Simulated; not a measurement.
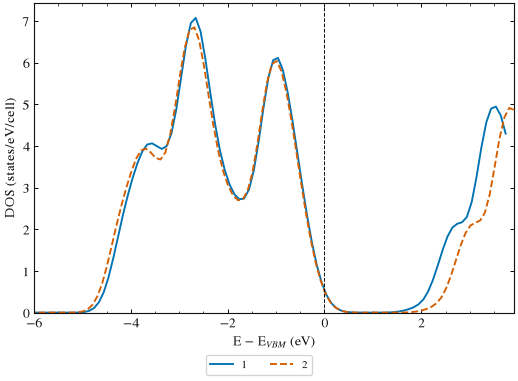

Total densities of states of BaTiO₃, space group P4mm (No. 99), 5 atoms in the cell, relaxed with r2SCAN (a = 3.972 Å, c = 4.113 Å (tetragonal axes)), by two methods on the same cell. The DOS curves are built from the levels of the k mesh with Gaussians 0.55 eV wide, which also blur the band edges; ripples of that width can come from the mesh. Each is counted from its own valence-band top.

Q: Which curve is which? The methods: PBE, r2SCAN.

A: 1 is PBE; 2 is r2SCAN. PBE gives a gap of 1.87 eV and r2SCAN gives a gap of 2.23 eV.

Settings. PBE: built-in PAW set, no spin polarisation, no spin-orbit coupling, 6×6×6 k mesh, 420 eV cutoff, Fermi-Dirac smearing of 0.02 eV. r2SCAN: built-in PAW set, no spin polarisation, no spin-orbit coupling, 6×6×6 k mesh, 500 eV cutoff, fixed occupations.

Gaps are the smallest over all k points computed. LDA, GGA and most meta-GGA functionals understate gaps. The cell was built by a generator and needn't be a form met in nature. r2SCAN: the PAW data sets were made with another functional.

Wall time of the runs with 5 atoms in the input: PBE band structure, 5 s; r2SCAN single point, 6.6 s. They ran on 2 threads of AMD EPYC 7R13 (Zen 3). This isn't a like-for-like benchmark. The hosts were shared with other jobs. The program was a development build.
